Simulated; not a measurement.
# What a change does: band-structure calculation on CuCl

System: CuCl (F-43m, 2 atoms in the cell).
Method of run A: DFT, PBE, plane waves, PAW, no spin polarisation.

The structure was built on a prototype by a generator. The geometry comes from this level: r2SCAN. Text and figures count atoms from 1; the logs count them from 0 in places.

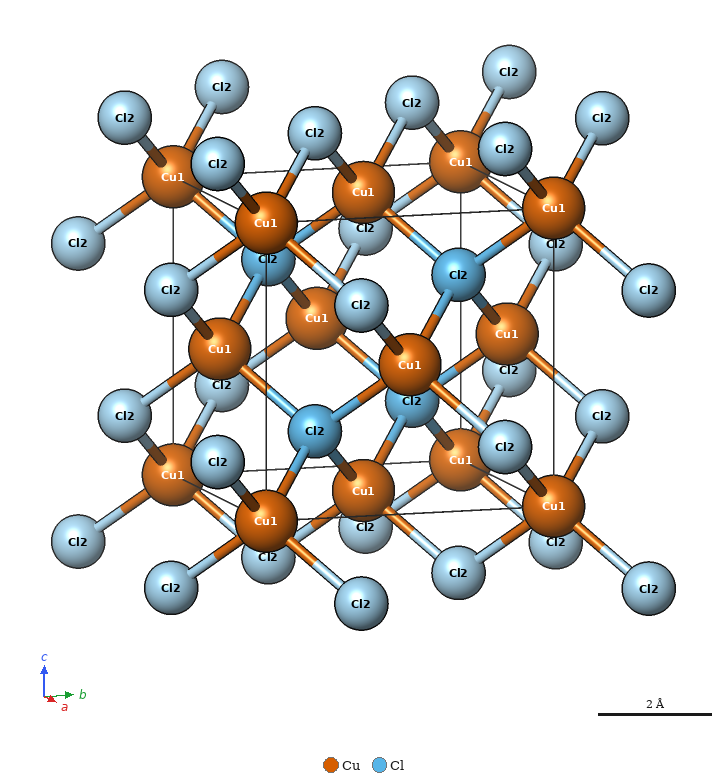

The input geometry (ball-and-stick view of the cell 4 times as large as that of the calculation, set on its symmetry axes, seen slightly off an axis; neighbours outside the cell are drawn fainter; atoms are numbered from 1 in the order of the input).

Input file, run A:
```yaml
crystal:
  lattice:
    - [0.0, 2.6787561862, 2.6787561862]
    - [2.6787561862, 0.0, 2.6787561862]
    - [2.6787561862, 2.6787561862, 0.0]
  atoms:
    - { symbol: Cu, position: [0.0, 0.0, 0.0] }
    - { symbol: Cl, position: [0.25, 0.25, 0.25] }
kpoints:
  mp_grid: { grid: [8, 8, 8] }
  band_path:
    path:
      - [0.0, 0.0, 0.0]
      - [-0.5, -0.5, 0.0]
      - [-0.375, -0.375, 0.25]
      - [-0.375, 0.0, 0.375]
      - [0.0, 0.0, 0.5]
      - [-0.5, -0.25, 0.25]
    npoints: 1
hamiltonian:
  xc: pbe
scf:
  occupations: { method: fixed }
  n_extra_bands: 4
output:
  forces: true
  stress: true
  eigenvalues: true
```

Command:
```bash
dft run input.yaml --threads 2 --pin off --max-ram 3686MiB --backend cpu --events-out ev --progress --plain --runs-dir out
```

Hardware: 2 threads of Arm Neoverse V1, 24 GiB of memory available, shared host.

Output, shortened to warnings, some set-up lines, iterations and results (run A):
```
Basis set: ecut = 420 eV, 749 PW (Γ), exchange–correlation on 54×54×54 points (8 copies of the dense FFT grid, shifted against one another)
Symmetry: 24 space group operations
k-points: 29 of 512 (time reversal used)
Initial density: superposition of atomic densities (neutral atoms: chi_scale 0, normalization atom), corrected by the library's trained network
[...]
SCF iter   1: F=—  HF=-7705.421842 eV  |F-HF|=—  |Δ(HF+E_count)|=         —  Δρ=6.24e-4  dr2=1.07e-4  ethr=1.77e-3  ⟨swp⟩=5.1  Hψ=2192  notcnv=0  defer=51
SCF iter   2: F=—  HF=-7705.422074 eV  |F-HF|=—  |Δ(HF+E_count)|=   2.31e-4  Δρ=5.99e-4  dr2=7.89e-5  ethr=4.10e-7  ⟨swp⟩=3.0  Hψ=1298  notcnv=0  defer=56
SCF iter   3: F=—  HF=-7705.422058 eV  |F-HF|=—  |Δ(HF+E_count)|=   1.58e-5  Δρ=3.81e-4  dr2=3.22e-5  ethr=3.03e-7  ⟨swp⟩=2.7  Hψ=832  notcnv=0  defer=56
SCF iter   4: F=—  HF=-7705.422078 eV  |F-HF|=—  |Δ(HF+E_count)|=   1.99e-5  Δρ=1.65e-4  dr2=6.44e-6  ethr=1.24e-7  ⟨swp⟩=2.0  Hψ=759  notcnv=0  defer=56
SCF iter   5: F=—  HF=-7705.422080 eV  |F-HF|=—  |Δ(HF+E_count)|=   2.38e-6  Δρ=1.44e-4  dr2=4.12e-6  ethr=2.48e-8  ⟨swp⟩=2.1  Hψ=572  notcnv=0  defer=57
SCF iter   6: F=—  HF=-7705.422080 eV  |F-HF|=—  |Δ(HF+E_count)|=   8.94e-8  Δρ=7.88e-5  dr2=1.22e-6  ethr=1.59e-8  ⟨swp⟩=2.0  Hψ=726  notcnv=0  defer=58
SCF iter   7: F=-7705.422080 eV  HF=-7705.422080 eV  |F-HF|=3.63e-10  |Δ(HF+E_count)|=   1.87e-7  Δρ=3.90e-6  dr2=3.24e-9  ethr=3.85e-10  ⟨swp⟩=6.2  Hψ=2651  notcnv=0
SCF 1 converged in 7 iterations: F = -7705.422080 eV  dr2 = 3.24e-9
NSCF: frozen V_eff on 6 k-points
SCF converged after 7 iterations
Free energy (F): -7705.422080 eV
Harris-Foulkes:  -7705.422080 eV  (|F-HF|=3.63e-10)
Internal energy: -7705.422080 eV  (E = F + TS)
E sigma→0 (E₀):  -7705.422080 eV
Fermi energy:    7.778773 eV
--- Per-component energies (eV) ---
  E_band       = -510.725678
  E_kinetic    = 462.499260
  E_local      = -5820.786721  (includes V_loc(G=0)·N_el)
  E_nonlocal   = 436.103849
  E_hartree    = 2561.331840
  E_xc         = -194.273109
  E_vxc        = -234.446059  (∫ρ·V_xc dr)
  E_paw        = -2337.423138  (= ΣΔE_a)
  E_vpaw       = -476.764678  (= ΣTr[D̂ρ^β])
  E_aug_tail   = 0.000375  (compensation charges beyond the density's cutoff)
  E_ewald      = -2812.874435
  E_smearing   = -0.000000  (= −TS)
  E_closure    = -0.000000  (closes the sum)
  Σ components = -7705.422080   (vs F -7705.422080, Δ=0.00e0)
--- Forces (eV/Å), atoms counted from 1 ---
  atom   1  Cu    -0.00000000     0.00000000    -0.00000000
  atom   2  Cl    -0.00000000     0.00000000     0.00000000
  max |Σ_I F_I| component: 2.22e-16 eV/Å
--- Stress (GPa, compression-positive) ---
        1.982778       0.000000      -0.000000
       -0.000000       1.982778       0.000000
       -0.000000       0.000000       1.982778
  P = ⅓ Tr σ = 1.9828 GPa (19.828 kbar)
```

The input of run B differs as follows (lines with − go, lines with + come):
```diff
-  xc: pbe
+  xc: r2scan
```

Predict how the results change.

The total energies belong to different methods, so their difference says nothing on which is more stable or more accurate. The gap on the mesh goes from 0.60 to 0.97 eV. The pressure goes from 1.98 to −0.01 GPa. The functional changes from PBE to r2SCAN. The number of SCF iterations is the same. The default cutoff goes from 420 to 500 eV with the change. The plane waves at Γ go from 749 to 941.

Output, shortened to warnings, some set-up lines, iterations and results (run B):
```
Basis set: ecut = 500 eV, 941 PW (Γ), exchange–correlation on 120×120×120 points (64 copies of the dense FFT grid, shifted against one another)
Symmetry: 24 space group operations
k-points: 29 of 512 (time reversal used)
Initial density: superposition of atomic densities (neutral atoms: chi_scale 0, normalization atom), corrected by the library's trained network
[...]
SCF iter   1: F=—  HF=-7715.883737 eV  |F-HF|=—  |Δ(HF+E_count)|=         —  Δρ=2.61e-2  dr2=1.50e-1  dr2_τ=2.19e-3  ethr=1.77e-3  ⟨swp⟩=4.8  Hψ=2232  notcnv=0  defer=48
SCF iter   2: F=—  HF=-7715.914271 eV  |F-HF|=—  |Δ(HF+E_count)|=   3.05e-2  Δρ=2.67e-2  dr2=1.78e-1  dr2_τ=1.83e-3  ethr=5.77e-4  ⟨swp⟩=2.4  Hψ=1150  notcnv=0  defer=53
SCF iter   3: F=—  HF=-7715.863108 eV  |F-HF|=—  |Δ(HF+E_count)|=   5.12e-2  Δρ=2.61e-3  dr2=1.29e-3  dr2_τ=2.39e-5  ethr=5.77e-4  ⟨swp⟩=2.0  Hψ=908  notcnv=0  defer=54
SCF iter   4: F=—  HF=-7715.863503 eV  |F-HF|=—  |Δ(HF+E_count)|=   3.95e-4  Δρ=1.43e-3  dr2=5.61e-4  dr2_τ=3.92e-5  ethr=4.97e-6  ⟨swp⟩=2.0  Hψ=838  notcnv=0  defer=56
SCF iter   5: F=—  HF=-7715.863372 eV  |F-HF|=—  |Δ(HF+E_count)|=   1.31e-4  Δρ=5.18e-4  dr2=7.00e-5  dr2_τ=5.03e-7  ethr=2.16e-6  ⟨swp⟩=2.7  Hψ=776  notcnv=0  defer=56
SCF iter   6: F=—  HF=-7715.863353 eV  |F-HF|=—  |Δ(HF+E_count)|=   1.90e-5  Δρ=2.54e-5  dr2=1.47e-7  dr2_τ=2.60e-8  ethr=2.69e-7  ⟨swp⟩=2.0  Hψ=637  notcnv=0  defer=3
SCF iter   7: F=-7715.863353 eV  HF=-7715.863353 eV  |F-HF|=2.51e-9  |Δ(HF+E_count)|=   1.05e-7  Δρ=3.81e-6  dr2=2.25e-9  dr2_τ=3.46e-10  ethr=3.85e-10  ⟨swp⟩=6.3  Hψ=2429  …
SCF 1 converged in 7 iterations: F = -7715.863353 eV  dr2 = 2.25e-9
NSCF: frozen V_eff on 6 k-points
SCF converged after 7 iterations
Free energy (F): -7715.863353 eV
Harris-Foulkes:  -7715.863353 eV  (|F-HF|=2.51e-9)
Internal energy: -7715.863353 eV  (E = F + TS)
E sigma→0 (E₀):  -7715.863353 eV
Fermi energy:    7.587308 eV
--- Per-component energies (eV) ---
  E_band       = -539.245566
  E_kinetic    = 461.779400
  E_local      = -5834.958175  (includes V_loc(G=0)·N_el)
  E_nonlocal   = 443.516632
  E_hartree    = 2573.961913
  E_xc         = -185.055366
  E_vxc        = -254.522996  (∫ρ·V_xc dr)
  E_paw        = -2361.796000  (= ΣΔE_a)
  E_vpaw       = -518.181149  (= ΣTr[D̂ρ^β])
  E_aug_tail   = 0.000193  (compensation charges beyond the density's cutoff)
  E_vtau       = 15.196218  (kinetic-family band-sum trace: ∫τ·v_τ [+ j·A + Jᵃ·Aᵃ] dr)
  E_ewald      = -2812.874435
  E_core_change = -0.437515  (= ΣΔE_core)
  E_smearing   = -0.000000  (= −TS)
  E_closure    = -0.000000  (closes the sum)
  Σ components = -7715.863353   (vs F -7715.863353, Δ=0.00e0)
--- Forces (eV/Å), atoms counted from 1 ---
  atom   1  Cu    -0.00000000     0.00000000    -0.00000000
  atom   2  Cl    -0.00000000     0.00000000     0.00000000
  max |Σ_I F_I| component: 2.41e-16 eV/Å
--- Stress (GPa, compression-positive) ---
       -0.010899       0.000000      -0.000000
        0.000000      -0.010899       0.000000
       -0.000000       0.000000      -0.010899
  P = ⅓ Tr σ = -0.0109 GPa (-0.109 kbar)
```

The two runs side by side:

| quantity | run A | run B |
| --- | --- | --- |
| outcome | converged | converged |
| free energy per atom (eV) | −3852.7110 | −3857.9317 |
| gap on the mesh (eV) | 0.60 | 0.97 |
| pressure (GPa) | 1.98 | −0.01 |
| largest force (eV/Å) | 0.000 | 0.000 |
| SCF iterations | 7 | 7 |
| irreducible k-points | 29 | 29 |
| plane waves at Γ | 749 | 941 |
| wall time (shared host) | 1.5 s | 3 s |
